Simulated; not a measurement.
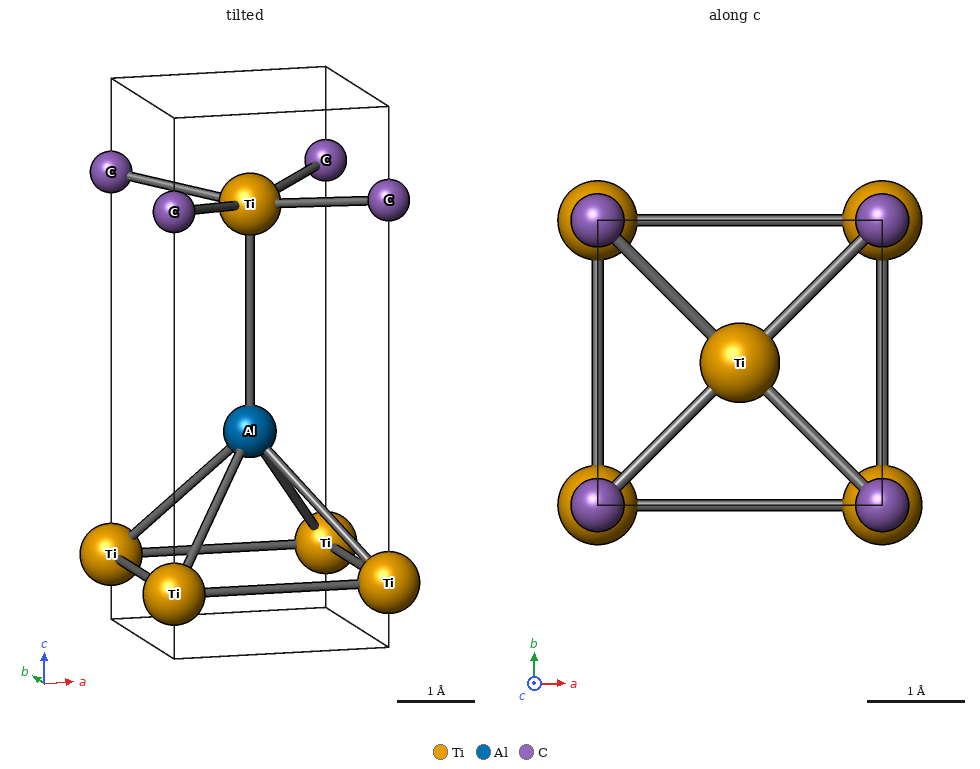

The image is a ball-and-stick drawing of a crystal, viewed slightly off an axis and along the c axis. The frame is the conventional unit cell; atoms at its boundary are shown with their periodic copies. Cell: a = 2.94 Å, b = 2.94 Å, c = 7.22 Å, α = 90.00°, β = 90.00°, γ = 90.00°.

Starting structure: a random cell made by a generator, so it need not be a real form of the compound. Earlier steps of the study, as a rule a relaxation of our own, may have changed the cell and positions, so they can lie some per cent off the listed ones. It was run through an electronic-structure code as a DFT input.

**Describe the arrangement of the atoms.**

Chemical formula Ti$_{2}$AlC. Its lattice is primitive tetragonal, its space group P4mm (No. 99). There are 4 atoms in the cell: 2 Ti, 1 Al, 1 C. Taking every contact within bonding distance, one finds Ti 9, Al 5 and C 5. Some metal-metal contacts may not be counted.

Calculation details: DFT PBE, scalar-relativistic, plane waves, PAW; a 420 eV plane-wave basis, k-points on a 16×16×8 grid, Gaussian smearing of 0.1 eV, no spin polarisation.

**What is the electronic character?**

No gap: in this calculation bands cross the Fermi level.

**How are the electrons shared out in a Bader analysis?**

Ti +0.85 to +1.43 e; Al -0.50 e; C -1.78 e.

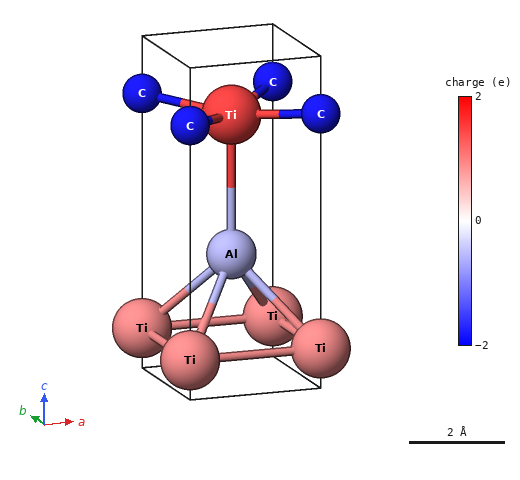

The atoms coloured by those charges. The run's cell of 4 atoms is drawn.

**Does this geometry sit at a stationary point of the energy?**

Yes. The largest force is 0.01 eV/Å. The pressure is 0.0 GPa, close to zero.

Cost: the PBE single point behind this (4 atoms in its input) needed 3.4 min of wall time on one thread of Intel Xeon at 2.5 GHz (Skylake/Cascade Lake), with a peak memory of 0.68 GiB. Command: `dft run input.yaml --threads 1 --pin off --max-ram 2560MiB --backend cpu --events-out ev --progress --plain --runs-dir out`. The host was shared, so the time is rough. The program was a development build.
